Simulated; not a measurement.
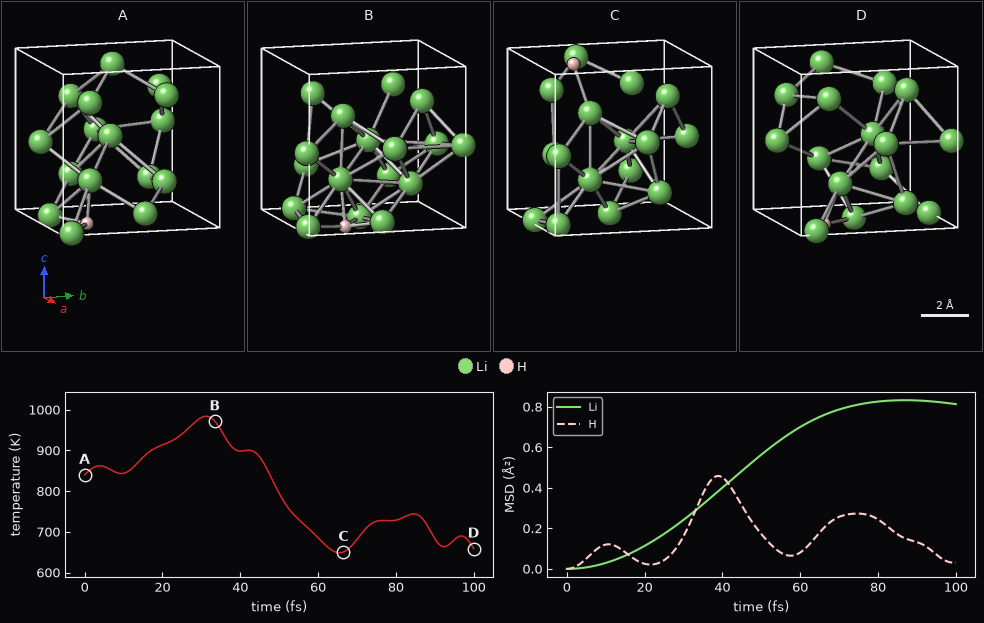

Molecular dynamics of Li with an interstitial H (17 atoms in the cell), 100 fs long. It starts from the last geometry of an earlier run, with fresh velocities. Frames (A at 0 fs, B at 34 fs, C at 66 fs, D at 100 fs) and the history of the run. Style: ball-and-stick. Shown: the simulation cell, slightly off an axis. Atoms that leave the cell re-enter on the other side. Bonds to atoms that aren't drawn are left out.

Computed with an electronic-structure code, DFT PBEsol, scalar-relativistic, plane waves, PAW. Run with plane-wave cutoff 150 eV; k-point mesh 2 × 2 × 2; Fermi-Dirac smearing 0.1 eV; low-accuracy preset; constant energy (NVE); velocities drawn for 840 K; time step 0.5 fs.

> Describe the run.

Over the second half the temperature averages 704 K (spread ±35 K). The potential energy in the second half lies on average 16.6 meV per atom above the first frame. Root-mean-square distances from the starting positions over the second half, with the common drift of all atoms taken out: Li 0.88 Å, H 0.40 Å. The run lasts only 100 fs, too short to tell vibration from diffusion. The plane-wave cutoff is below what these potentials need, so energies and forces are off.

Limits of the set-up: the k-point mesh may be coarse for a cell with partly filled bands; the cutoff lies below the recommended one; the program's low-accuracy preset was used; the periodic images lie only 7.0 Å apart, so the values are limited by the cell's size.

Timing: the PBEsol dynamics run behind this (17 atoms in its input) took 2.6 min on one thread (processor not recorded). Launch command: `dft run input.yaml --threads 1 --pin off --max-ram 3072MiB --backend cpu --events-out ev --progress --plain --runs-dir out`. The program was a development build.
